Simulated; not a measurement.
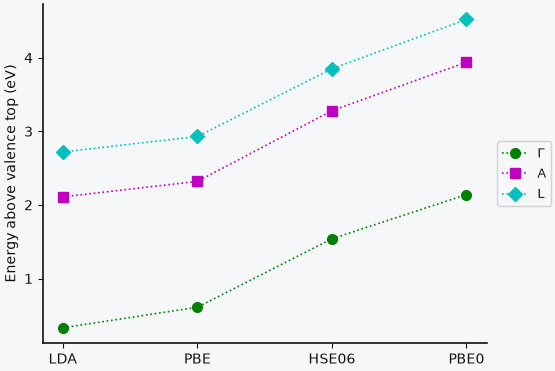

Lowest conduction level at each named k point, counted from the valence-band top at Γ, by several methods on one cell of wurtzite CdSe, space group P6_3mc, 4 atoms in the cell, relaxed with r2SCAN; a = 4.341 Å, c = 7.077 Å (hexagonal axes). All runs are without spin-orbit coupling and carry no moments.

| method | program | Γ (eV) | A (eV) | L (eV) |
| --- | --- | --- | --- | --- |
| LDA | unnamed code | 0.33 | 2.11 | 2.72 |
| PBE | unnamed code | 0.61 | 2.32 | 2.93 |
| HSE06 | unnamed code | 1.54 | 3.28 | 3.85 |
| PBE0 | unnamed code | 2.14 | 3.94 | 4.52 |

One method is left out: G0W0@PBE. Predict its row. It was run as: PBE, built-in PAW set, 6×6×2 k mesh, 420 eV cutoff, fixed occupations, G0W0 with empty bands 344, screening cutoff 120 eV and frequency treatment contour deformation.

Answer. It starts from PBE, whose row gives 0.61 eV at Γ. G0W0@PBE gives 1.21 eV at Γ, 2.99 eV at A and 3.55 eV at L, which is +0.60 eV from PBE at Γ.

Does G0W0@PBE shift these levels rigidly from PBE?

Answer. The shifts are +0.60 eV at Γ, +0.67 eV at A and +0.62 eV at L, and at points that aren't plotted +0.72 eV (M) and +0.73 eV (H): over the named points that both runs hold, a spread of 0.13 eV on a mean of 0.67 eV, so one shift describes them only roughly.

How do the methods rank at Γ?

Answer. From low to high: LDA 0.33, PBE 0.61, G0W0@PBE 1.21, HSE06 1.54, PBE0 2.14 eV.

Settings. LDA: built-in PAW set, 12×12×4 k mesh, 420 eV cutoff, fixed occupations. PBE: built-in PAW set, 12×12×4 k mesh, 420 eV cutoff, Fermi-Dirac smearing of 0.02 eV. HSE06: built-in PAW set, 6×6×4 k mesh, 420 eV cutoff, fixed occupations. PBE0: built-in PAW set, 6×6×4 k mesh, 420 eV cutoff, fixed occupations.

These are five of the 8 methods that were run on this cell. Spin-orbit coupling is left out, which matters for Se. LDA, HSE06 and PBE0: the PAW data sets were made with another functional. LDA, GGA and most meta-GGA functionals understate gaps. G0W0@PBE: the k mesh is coarse, so the values aren't converged. G0W0@PBE: the filled d shell of Cd makes such GW gaps lie low. G0W0@PBE: the GW screening of so narrow a gap isn't settled on this k mesh. The GW values are at finite bands, cutoffs and mesh, short of the basis limit.

Timing: 5 timed runs behind this (inputs of 4 atoms) needed 6.2 s to 5.5 min of wall time each (median 99 s), on 4 threads of Arm Neoverse V2 or Intel Xeon at 2.7 GHz. Among them: LDA single point, 6.2 s; PBE single point, 8.8 s; PBE0 single point, 99 s; HSE06 single point, 3 min. Launch command of the longest: `dft run input.yaml --threads 4 --pin off --max-ram 7372MiB --backend cpu --events-out ev --progress --plain --runs-dir out`. Each time covers all that its run computed. The hosts were shared with other jobs. The program was a development build.
